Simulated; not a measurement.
```
Tb As
1.0
     5.82700    0.00000    0.00000
     0.00000    5.82700    0.00000
     0.00000    0.00000    5.82700
Tb As
4 4
Direct
  0.50000 0.00000 0.00000
  0.00000 0.50000 0.00000
  0.00000 0.00000 0.50000
  0.50000 0.50000 0.50000
  0.00000 0.00000 0.00000
  0.50000 0.50000 0.00000
  0.50000 0.00000 0.50000
  0.00000 0.50000 0.50000
```

Space group Fm-3m; started from the rocksalt prototype; the SCF solution may not be the lowest one; Hubbard U of 4 eV on Tb f only; spin-polarised.

Theory: DFT PBE+U, scalar-relativistic, plane waves, PAW.

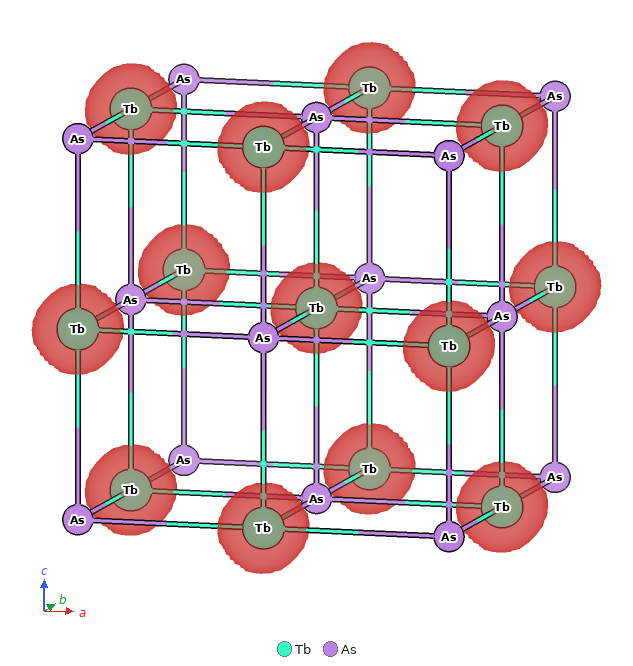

TbAs. Isosurface of the spin density (up minus down) at +1 e/Å³ (red), seen slightly off an axis. Sticks mark near contacts.

Question: Describe the spin distribution.

Answer: The spin density sits on Tb: +6.0 μB (×4) in one cell of 8 atoms, with smaller moments on other sites: As (up to −0.07 μB): parallel moments, as they must be, since the calculation's own cell holds one magnetic site. The cell of the calculation (2 atoms) carries 6.0 μB of net spin moment.

Time and hardware: the PBE+U single point behind this (2 atoms in its input) took 8.1 s on 4 threads of Arm Neoverse V1, with a peak memory of 0.6 GiB. Launch command: `dft run input.yaml --threads 4 --pin off --max-ram 9216MiB --backend cpu --events-out ev --progress --plain --runs-dir out`. The host was shared, so the time is rough. The program was a development build.
